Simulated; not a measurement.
## Band-structure calculation, with input and output: MgTe (part 2 of 2)

MgTe (P6₃mc, 4 atoms in the cell); DFT, HSE06, plane waves, PAW, no spin polarisation; cutoff 420 eV, 6×6×2 k-mesh, fixed occupations. The structure was built on a prototype by a generator. The geometry comes from this level: r2SCAN (a point of a series of strains). It belongs to a series of runs on one base structure; here: hydrostatic strain -2.0%.

Geometry of the input (Å; fractional positions):
```
4.4870  0.0000  0.0000
-2.2435  3.8859  0.0000
0.0000  0.0000  7.3075
Mg 0.3333  0.6667  -0.0006
Mg 0.6667  0.3333  0.4994
Te 0.3333  0.6667  0.3756
Te 0.6667  0.3333  0.8756
```

File bands.tsv
```
# k_distance	band_0	band_1	band_2	band_3	band_4	band_5	band_6	band_7	band_8	band_9	band_10	band_11	band_12	band_13	band_14	band_15	band_16	band_17	band_18	band_19	band_20	band_21	band_22	band_23	band_24	band_25	band_26	band_27	band_28	band_29	band_30
# fermi_ev = 4.357371
# lock_threshold_ev = 1e-6
# [0, 0, 0] at k_distance = 0.000000
# [0.5, 0, 0] at k_distance = 0.808469
# [0.3333333333, 0.3333333333, 0] at k_distance = 1.275239
# [0, 0, 0.5] at k_distance = 2.303014
# [0.5, 0, 0.5] at k_distance = 3.111483
# [0.3333333333, 0.3333333333, 0.5] at k_distance = 3.578253
# [-0.010417, 0.005208, 0] at k_distance = 4.612735
# levels_relative_to = fermi_ev
# free_energy_ev = -17820.916340
# largest_residual_norms_ev = 8.367e-5 8.473e-5 1.945e-4 1.763e-4 2.168e-4 2.208e-4 1.728e-4 2.195e-4 6.232e-5 6.863e-5 7.954e-5 7.968e-5 5.557e-4 5.627e-5 5.554e-4 5.556e-4 4.701e-5 6.012e-5 2.856e-4 3.242e-4 1.124e-3 8.940e-4 7.653e-4 7.659e-4 7.676e-4 7.698e-4 1.266e-3 1.155e-3 1.269e-3 1.293e-3 1.374e-3
0.000000	-80.051999	-80.051969	-44.944120	-44.943541	-44.943107	-44.943107	-44.942972	-44.942972	-37.347967	-37.347752	-37.347045	-37.347045	-37.346978	-37.346978	-37.336775	-37.336775	-37.336232	-37.336232	-11.403460	-10.618539	-3.755940	-0.565587	-0.565587	-0.000154	-0.000154	0.000000	3.618174	3.957664	6.266870	6.266870	6.678221
0.808469	-80.051970	-80.051960	-44.943927	-44.943731	-44.943484	-44.943415	-44.943268	-44.943108	-37.348088	-37.347498	-37.347381	-37.346818	-37.346648	-37.346515	-37.336598	-37.336439	-37.336408	-37.335926	-10.641583	-10.363725	-3.529595	-2.977497	-2.274680	-1.426660	-1.148746	-0.512630	3.931683	4.782497	5.168447	6.432499	7.844662
1.275239	-80.051963	-80.051963	-44.943829	-44.943829	-44.943471	-44.943318	-44.943318	-44.943299	-37.347617	-37.347617	-37.346972	-37.346972	-37.346898	-37.346745	-37.336590	-37.336317	-37.336317	-37.336054	-10.432695	-10.432695	-2.887714	-2.887714	-2.742213	-1.633149	-1.633149	-1.600384	4.193033	7.044015	7.044015	7.092065	7.349285
2.303014	-80.051983	-80.051983	-44.943830	-44.943830	-44.943039	-44.943039	-44.943039	-44.943039	-37.347867	-37.347867	-37.346997	-37.346997	-37.346997	-37.346997	-37.336489	-37.336489	-37.336489	-37.336489	-11.049958	-11.049958	-2.245689	-2.245689	-0.298608	-0.298608	-0.298608	-0.298608	4.533447	4.533447	6.522292	6.522292	6.522292
3.111483	-80.051965	-80.051965	-44.943869	-44.943869	-44.943413	-44.943413	-44.943188	-44.943188	-37.347980	-37.347980	-37.346915	-37.346915	-37.346575	-37.346575	-37.336499	-37.336499	-37.336182	-37.336182	-10.501055	-10.501055	-3.638150	-3.638150	-1.028786	-1.028786	-1.020613	-1.020613	4.052688	4.052688	5.125251	5.125251	8.189737
3.578253	-80.051964	-80.051964	-44.943865	-44.943865	-44.943386	-44.943386	-44.943286	-44.943286	-37.347753	-37.347753	-37.346847	-37.346847	-37.346822	-37.346822	-37.336332	-37.336332	-37.336319	-37.336319	-10.425525	-10.425525	-3.374536	-3.374536	-2.254479	-2.254479	-0.720912	-0.720912	4.815254	4.815254	5.985627	5.985627	7.882444
4.612735	-80.051999	-80.051969	-44.944120	-44.943541	-44.943108	-44.943107	-44.942973	-44.942972	-37.347967	-37.347752	-37.347045	-37.347044	-37.346978	-37.346978	-37.336775	-37.336775	-37.336233	-37.336232	-11.403007	-10.618272	-3.755311	-0.569374	-0.566565	-0.005408	-0.000489	0.000720	3.622388	3.961640	6.264015	6.268471	6.679631
```

File rho_z.tsv
```
# z_ang	rho[e/angstrom^3]
# format = dft-planar-average/11
# lattice	4.486998462	0.000000000	0.000000000
# lattice	-2.243499231	3.885854655	0.000000000
# lattice	0.000000000	0.000000000	7.307478490
# sites	4
# site	12	0.000000000	2.590569770	-0.004443327
# site	12	2.243499231	1.295284885	3.649295918
# site	52	0.000000000	2.590569770	2.744747761
# site	52	2.243499231	1.295284885	6.398487005
0.000000	8.873253e-1
0.146150	7.334605e-1
0.292299	4.554804e-1
0.438449	2.195320e-1
0.584598	1.003388e-1
0.730748	6.163709e-2
0.876897	5.131947e-2
1.023047	4.993208e-2
1.169197	5.392412e-2
1.315346	6.229904e-2
1.461496	7.539008e-2
1.607645	9.379020e-2
1.753795	1.185312e-1
1.899944	1.510554e-1
2.046094	2.070601e-1
2.192244	3.191246e-1
2.338393	4.968655e-1
2.484543	7.001971e-1
2.630692	8.564260e-1
2.776842	9.023474e-1
2.922991	8.240953e-1
3.069141	6.819560e-1
3.215291	6.002710e-1
3.361440	6.710261e-1
3.507590	8.297432e-1
3.653739	8.873253e-1
3.799889	7.334605e-1
3.946038	4.554804e-1
4.092188	2.195320e-1
4.238338	1.003388e-1
4.384487	6.163709e-2
4.530637	5.131947e-2
4.676786	4.993208e-2
4.822936	5.392412e-2
4.969085	6.229904e-2
5.115235	7.539008e-2
5.261385	9.379020e-2
5.407534	1.185312e-1
5.553684	1.510554e-1
5.699833	2.070601e-1
5.845983	3.191246e-1
5.992132	4.968655e-1
6.138282	7.001971e-1
6.284432	8.564260e-1
6.430581	9.023474e-1
6.576731	8.240953e-1
6.722880	6.819560e-1
6.869030	6.002710e-1
7.015179	6.710261e-1
7.161329	8.297432e-1
```

File v_z.tsv
```
# z_ang	v_es[eV]	v_tot[eV]
# format = dft-planar-average/11
# xc	hse06
# density_cutoff_ev	1680
# datasets	Mg=:simpson_from_first_knot:soft:fock:shift=0	Te=:simpson_from_first_knot:soft:fock:shift=0
# lattice	4.486998462	0.000000000	0.000000000
# lattice	-2.243499231	3.885854655	0.000000000
# lattice	0.000000000	0.000000000	7.307478490
# sites	4
# site	12	0.000000000	2.590569770	-0.004443327
# site	12	2.243499231	1.295284885	3.649295918
# site	52	0.000000000	2.590569770	2.744747761
# site	52	2.243499231	1.295284885	6.398487005
0.000000	-9.007122e-1	-8.469969e0
0.146150	5.143551e-1	-6.624082e0
0.292299	2.232271e0	-4.403208e0
0.438449	4.003332e0	-2.087611e0
0.584598	5.574582e0	8.436725e-3
0.730748	6.744715e0	1.575230e0
0.876897	7.553844e0	2.533250e0
1.023047	8.143116e0	3.209873e0
1.169197	8.552067e0	3.597200e0
1.315346	8.750629e0	3.637482e0
1.461496	8.705187e0	3.395755e0
1.607645	8.350987e0	2.795406e0
1.753795	7.524526e0	1.644212e0
1.899944	6.370356e0	9.341838e-2
2.046094	5.436564e0	-1.280474e0
2.192244	5.101868e0	-2.081735e0
2.338393	5.379883e0	-2.237564e0
2.484543	5.958742e0	-2.002252e0
2.630692	6.328303e0	-1.850476e0
2.776842	6.023452e0	-2.297915e0
2.922991	4.849073e0	-3.550379e0
3.069141	2.947957e0	-5.485390e0
3.215291	8.197910e-1	-7.554313e0
3.361440	-8.500943e-1	-9.035609e0
3.507590	-1.478606e0	-9.392609e0
3.653739	-9.007122e-1	-8.469969e0
3.799889	5.143551e-1	-6.624082e0
3.946038	2.232271e0	-4.403208e0
4.092188	4.003332e0	-2.087611e0
4.238338	5.574582e0	8.436725e-3
4.384487	6.744715e0	1.575230e0
4.530637	7.553844e0	2.533250e0
4.676786	8.143116e0	3.209873e0
4.822936	8.552067e0	3.597200e0
4.969085	8.750629e0	3.637482e0
5.115235	8.705187e0	3.395755e0
5.261385	8.350987e0	2.795406e0
5.407534	7.524526e0	1.644212e0
5.553684	6.370356e0	9.341838e-2
5.699833	5.436564e0	-1.280474e0
5.845983	5.101868e0	-2.081735e0
5.992132	5.379883e0	-2.237564e0
6.138282	5.958742e0	-2.002252e0
6.284432	6.328303e0	-1.850476e0
6.430581	6.023452e0	-2.297915e0
6.576731	4.849073e0	-3.550379e0
6.722880	2.947957e0	-5.485390e0
6.869030	8.197910e-1	-7.554313e0
7.015179	-8.500943e-1	-9.035609e0
7.161329	-1.478606e0	-9.392609e0
```

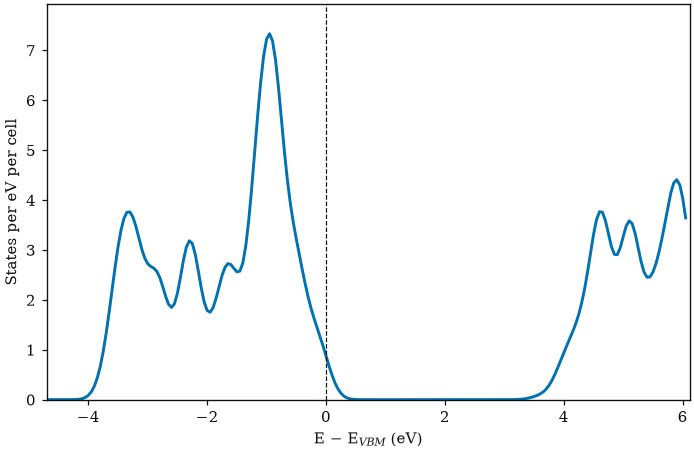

**Figure 1.** Density of states (the curve is built from the levels of the k mesh with Gaussians 0.4 eV wide, which also blur the band edges), with energies from the valence-band top. There is a gap of 3.62 eV on the k-point mesh. Small ripples come from the finite k-point mesh.

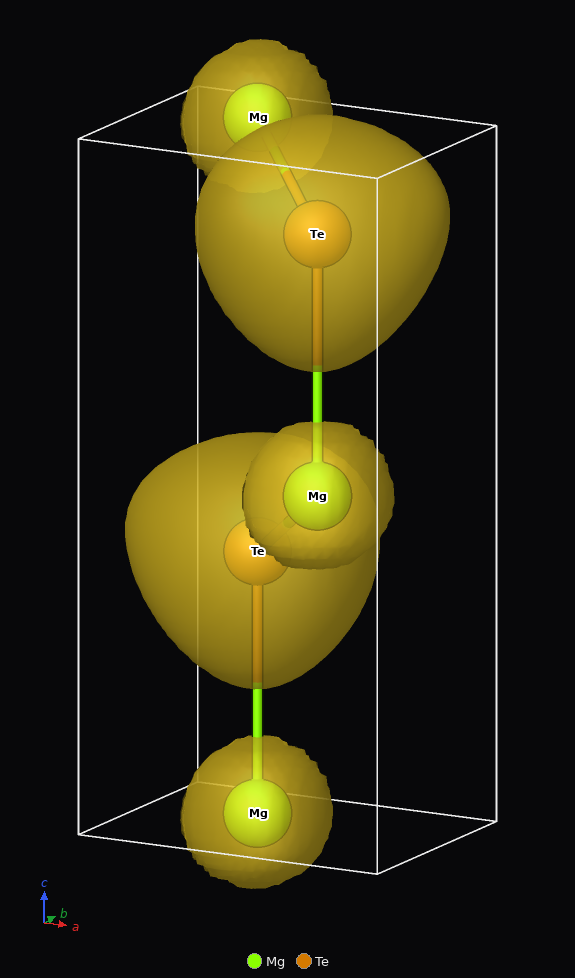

**Figure 2.** Isosurface of the valence pseudo-density at 0.3 e/Å³ (yellow), seen slightly off an axis. Sticks mark near contacts. The outline is the cell set on symmetry axes. At this value the density breaks into separate islands; it holds about 85 % of the electrons treated as valence (semicore included). It is pinched off along the Mg–Te (2.74 Å) contacts. On the grid the lowest density along these lines, outside the cores, is 0.21 e/Å³ (Mg–Te, 2.74 Å). In a PAW calculation such maps are meaningful between the atoms, not at the nuclei.

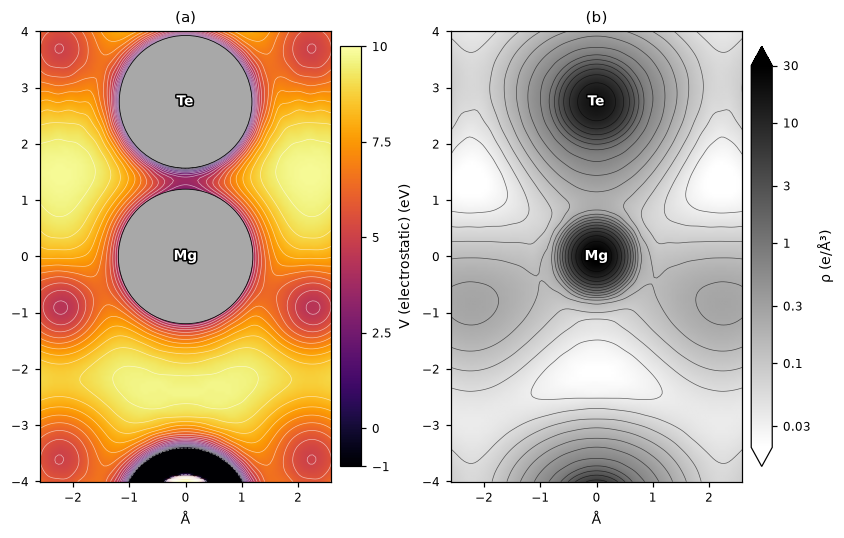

**Figure 3.** (a) electrostatic potential energy of an electron; (b) valence electron density on the (100) plane of the conventional cell. Grey discs, where drawn, cover atomic cores. The section cuts through Mg and Te sites. Mg–Te (2.75 Å): the density is about 0.33 e/Å³ at the midpoint. Away from the nuclei the density in this plane falls to 0.02 e/Å³ at its lowest. Outside the cores the potential energy rises away from the atoms and is highest about 2.6 Å from the nearest atoms; outside the discs it spans about 10 eV, and its zero is arbitrary.

Key numbers

- outcome: converged
- space group (tolerance 0.01 Å): P6₃mc (186)
- electrons treated: 52
- free energy: −17820.9163 eV
- Fermi energy: 4.357 eV
- gap on the k-point mesh: 3.62 eV
- pressure: 2.43 GPa
- largest force (length of the vector): 0.002 eV/Å
- wall time: 34 s (CPU time 2 min)
- peak memory: 1.9 GiB

Warnings of the run: the exchange loop's threshold is looser than advised for the stress; the SCF threshold is looser than advised for the printed stress. Spin-orbit coupling is left out, which matters for Te.
